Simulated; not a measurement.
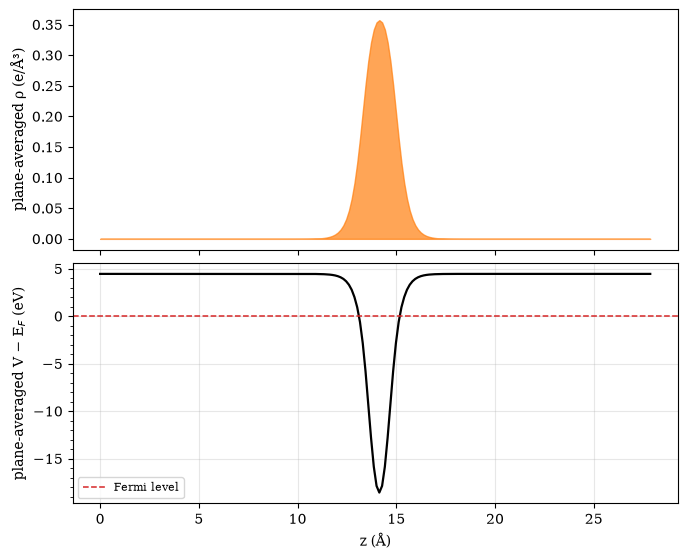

Figure. Si (slab). Plane average of the electrostatic potential (local pseudopotential plus Hartree) felt by an electron and of the valence electron density across the slab.

Not relaxed (largest force 0.8 eV/Å).

Theory: DFT PBE+D3(BJ), scalar-relativistic, plane waves, PAW.

In a PAW calculation such maps are meaningful between the atoms, not at the nuclei.

Question: What is the work function?

Answer: The potential is flat in the vacuum, 4.45 eV above the Fermi level; this is the work function, the same on both faces.

Question: How thick is the slab, and how wide the vacuum?

Answer: The outermost nuclei are 0.3 Å apart, in 1 atomic plane; the rest of the cell's height, 27.7 Å, is vacuum.

Run time: the PBE+D3(BJ) single point behind this (2 atoms in its input) took 7.7 s of wall time on one thread of Arm Neoverse V1, with a peak memory of 0.45 GiB. The host was shared, so the time is rough. The program was a development build.
